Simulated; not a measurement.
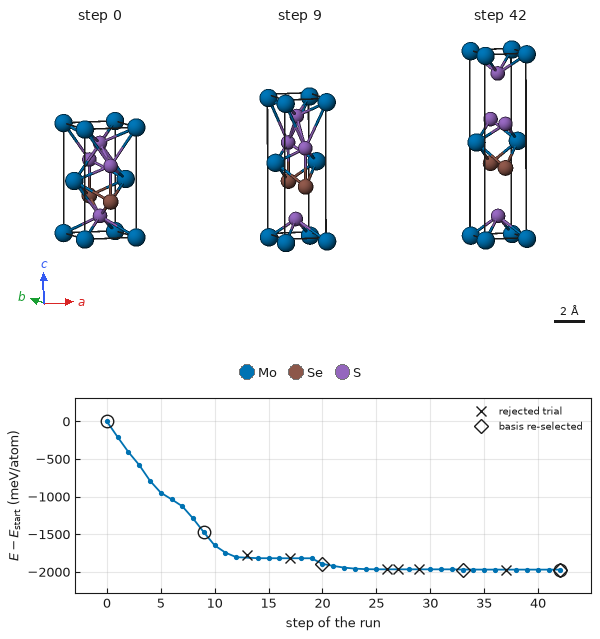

Frames of a relaxation of solid Mo2SeS3 (built on the Y2Cu3Si-25 type type), marked on the history of the run. A ball-and-stick model of the cell of the calculation, reduced to other axes, seen slightly off an axis. Lengths and directions refer to the drawn axes.

Computed with DFT, PBEsol, plane waves, PAW. (plane-wave cutoff 420 eV; k-point mesh 6 × 6 × 4; occupations fermi dirac; smearing width 0.03 eV; no spin polarisation; cell and atoms relaxed; force threshold 0.01 eV/Å; at most 120 steps)

> Describe the path.

The energy falls by 1969 meV per atom in 33 accepted moves (42 points after the start). The largest force component goes from 0.67 to 0.0088 eV/Å. The pressure goes from −14.22 to 0.00 GPa. The line search rejected the trial steps at points 13, 17, 26, 27, 29, 37 of the run, counted from 0. At 3 points the geometry stayed and the basis and grid were re-selected for the new cell (energy shift of 74.2 meV per atom at most each time). The largest move relative to the cell is that of an S atom, 0.82 Å along −c. Largest moves by element: S 0.82 Å, Se 0.65 Å, Mo 0.20 Å. The drawn cell changes as follows: a 3.707 → 2.969 Å (−19.9 %), b 4.223 → 2.958 Å (−30.0 %), c 7.495 → 12.574 Å (+67.8 %), α 89.9° → 89.4°; the volume changes by −5.9 %. Near-neighbour distances that change, for instance: Mo–S 3.070 → 5.265 Å, Mo–S 3.152 → 4.935 Å, Mo–S 3.133 → 4.892 Å, S–Se 2.415 → 3.750 Å. Near contacts open, among them: Mo–S (3.07 → 5.26 Å), S–S (2.50 → 3.62 Å), S–S (2.51 → 3.56 Å), S–Se (2.42 → 3.73 Å). Bond angles that change, for instance: Mo–Se–Mo 131.2° → 104.5°, Mo–S–Mo 133.7° → 111.0°, Mo–S–Mo 134.5° → 112.7°. The space group stays Pm (No. 6). Energy changes below include the shifts from bases selected anew. From step 0 to 9: an S atom moves most (0.58 Å), volume −18.6 %, energy −1473 meV per atom. From step 9 to 42: an S atom moves most (0.34 Å), volume +15.6 %, energy −496 meV per atom.

Cost: the PBEsol relaxation behind this (6 atoms in its input) took 3.4 min of wall time on 2 threads of Intel Xeon 6975P-C (Granite Rapids), with a peak memory of 0.56 GiB. Launch command: `dft run input.yaml --threads 2 --pin off --max-ram 2211MiB --backend cpu --events-out ev --progress --plain --runs-dir out`. The host was shared, so the time is rough. The program was a development build.
